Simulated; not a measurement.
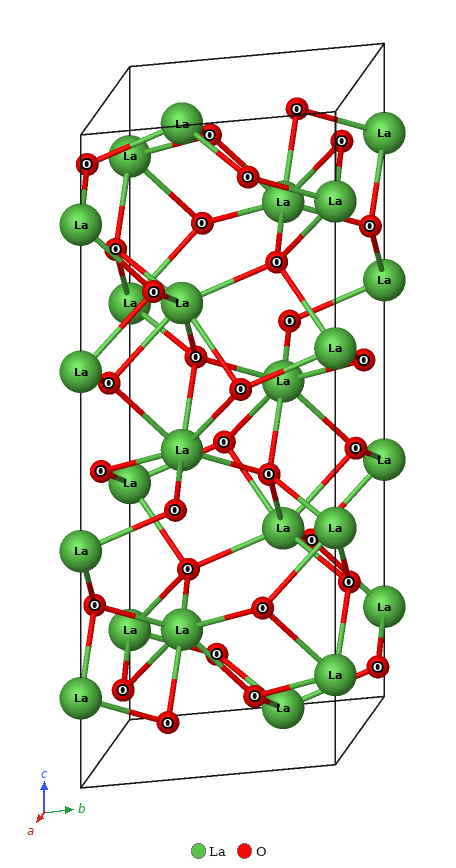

The crystal in a ball-and-stick representation, seen slightly off an axis. The box is the conventional unit cell; atoms on or close to its faces, edges and corners are drawn wherever they repeat.

La2O3, corundum, space group R-3c (No. 167), a = 6.251 Å, b = 6.251 Å, c = 15.628 Å, α = 90.00°, β = 90.00°, γ = 120.00°. Starting structure: a structure type filled with these elements by a generator (whether the compound takes this form wasn't checked). Earlier steps of the study may have refined or changed the cell and positions. An electronic-structure calculation with the program was run on it.

This one geometry was computed with an electronic-structure code (DFT, plane waves, PAW) at five levels of theory: PBE, PBE with spin-orbit coupling, HSE06, PBE0 and r2SCAN. It was relaxed beforehand with r2SCAN.

Which level gives the highest pressure at this volume, and what does that say about its equilibrium volume?

Answer. Highest: PBE (1.1 GPa) and PBE with spin-orbit coupling (1.1 GPa), which points to the largest equilibrium volume. Lowest, with the smallest volume: HSE06 (-1.0 GPa) and PBE0 (-0.9 GPa). Levels within 0.5 GPa of each other can't be told apart.

How does the band gap change with the level of theory?

Answer. PBE with spin-orbit coupling: a gap of 3.76 eV, indirect; PBE: a gap of 3.78 eV, indirect; r2SCAN: a gap of 4.22 eV, indirect; HSE06: a gap of 5.16 eV, indirect; PBE0: a gap of 5.88 eV, indirect.

Collect the results in a table.

Answer.
| level | cutoff (eV) | k-mesh of the run's cell | gap (eV) | pressure (GPa) |
| --- | --- | --- | --- | --- |
| PBE | 420 | 6×6×6 | 3.78 | 1.1 |
| PBE with spin-orbit coupling | 420 | 6×6×6 | 3.76 | 1.1 |
| HSE06 | 420 | 4×4×4 | 5.16 | -1.0 |
| PBE0 | 420 | 4×4×4 | 5.88 | -0.9 |
| r2SCAN | 500 | 6×6×6 | 4.22 | 0.0 |

Gaps are taken on the k-mesh, the band path or extra points of each run.

Cost: 5 timed runs behind this (inputs of 10 atoms) needed 11 s to 2.3 min of wall time each (median 31 s), on 2 threads of AMD EPYC 7R13 (Zen 3), plus one NVIDIA H100 GPU for 3 of the runs. Among them: PBE band structure, 11 s on 2 threads; r2SCAN single point, 18 s on 2 threads; HSE06 single point, 2 min on one NVIDIA H100 GPU, with 2 threads; PBE0 single point, 2.3 min on one NVIDIA H100 GPU, with 2 threads. The times give a sense of scale, and aren't a controlled comparison. The hosts were shared with other jobs. The program was a development build.
